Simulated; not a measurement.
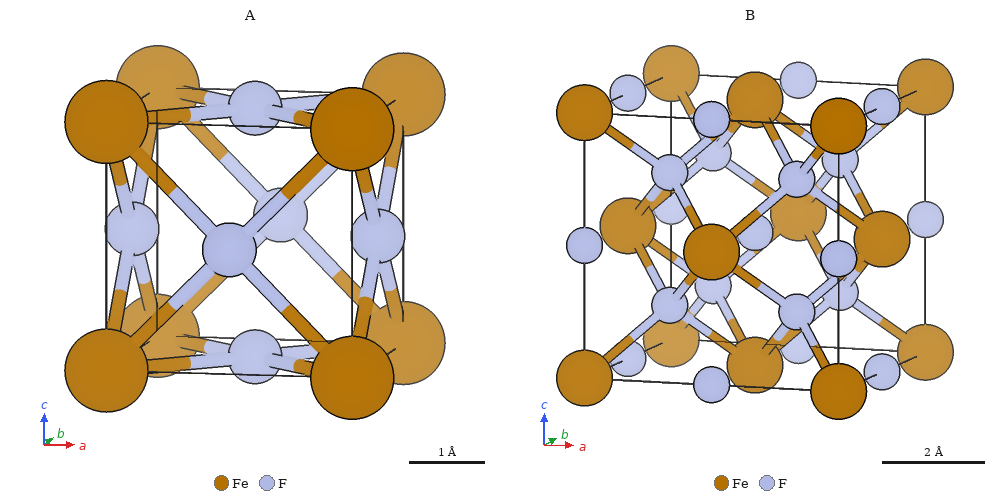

Two structures of FeF$_{3}$, each relaxed to rest (conventional cells in solid outline, small ones repeated, not to one scale). Method: DFT PBE, scalar-relativistic, plane waves, PAW, with collinear spins.

### Which structures are these?

A: Cu₃Au (L1₂) type, Pm-3m. B: D0₃ (BiF₃ or Fe₃Al type), Fm-3m.

### Which has the lower energy, and by how much?

B is lower, by 170 meV/atom at this level of theory (energies at zero smearing). Volumes: A 9.4, B 9.3 Å³/atom.

One or both may be structure types tried for this composition rather than known phases.

Cost: of two timed runs behind this (PBE cell relaxation), the shorter took 29 s of wall time and the longer 35 s, on one thread of Arm Neoverse V1 or Intel Xeon Platinum 8375C (Ice Lake). Shared hosts; development build.
